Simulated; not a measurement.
Consider GeAs$_{2}$.

Input

```
crystal:
  lattice:
    - [4.8306825946, 0.0, 0.0]
    - [-2.4153412973, 4.1834938445, 0.0]
    - [0.0, 0.0, 5.7210889746]
  atoms:
    - { symbol: Ge, position: [0.3333333333, 0.6666666667, 0.25] }
    - { symbol: Ge, position: [0.6666666667, 0.3333333333, 0.75] }
    - { symbol: As, position: [0.3333333333, 0.6666666667, 0.75] }
    - { symbol: As, position: [0.6666666667, 0.3333333333, 0.25] }
    - { symbol: As, position: [0.0, 0.0, 0.0] }
    - { symbol: As, position: [0.0, 0.0, 0.5] }
basis:
  ecutwfc: 420
kpoints:
  mp_grid: { grid: [12, 12, 8] }
  band_path:
    path:
      - [[0.0, 0.0, 0.0], [0.5, 0.0, 0.0], [0.33333333, 0.33333333, 0.0], [0.0, 0.0, 0.0], [0.0, 0.0, 0.5], [0.5, 0.0, 0.5], [0.33333333, 0.33333333, 0.5], [0.0, 0.0, 0.5]]
      - [[0.5, 0.0, 0.5], [0.5, 0.0, 0.0]]
      - [[0.33333333, 0.33333333, 0.5], [0.33333333, 0.33333333, 0.0]]
    npoints: 14
hamiltonian:
  xc: pbe
scf:
  occupations: { method: gaussian, width: 0.1 }
  n_extra_bands: 15
output:
  forces: true
  stress: true
  eigenvalues: true
  populations: true
  dos: { projected: true, de: 0.02, nscf_kmesh: { grid: [15, 15, 10] } }
  bader: true
  write_density: true
  write_potential: true
  elf: true
  volumetric_format: npy
```

Command:

```sh
dft run input.yaml --threads 1 --pin off --max-ram 2048MiB --backend cpu --events-out ev --progress --plain --runs-dir out
```

Below, planes, directions and counts refer to the conventional cell (a = 4.83 Å, b = 4.83 Å, c = 5.72 Å, α = 90.00°, β = 90.00°, γ = 120.00°).

Space group P6₃/mmc; a structure generated by program, which may or may not match a known phase.

All numbers below come from DFT PBE, scalar-relativistic, plane waves, PAW.

What will maps of the valence pseudo-density and electron localisation function show?

Ge–As (2.79 Å): the density is about 0.28 e/Å³ at the midpoint; the ELF is about 0.55 at the midpoint.
Bader's partition of the density gives Ge +0.31 and As −0.21 to −0.10 e.

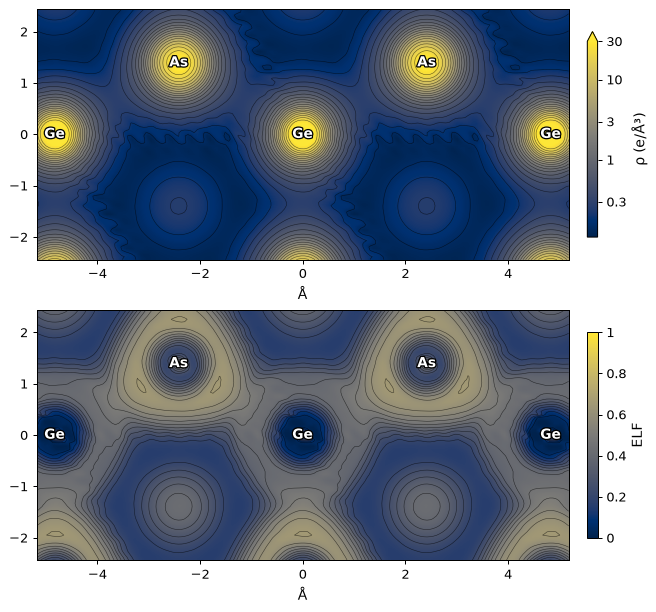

Computed valence pseudo-density and electron localisation function on the (001) plane of the conventional cell, in this order. 

Core electrons are frozen (PAW), and the valence fields are smoothed inside the atomic spheres.

Time and hardware: the PBE single point behind this (6 atoms in its input) took 2 min of wall time on one thread of Arm Neoverse V2, with a peak memory of 0.9 GiB. The host was shared, so the time is rough. The program was a development build.
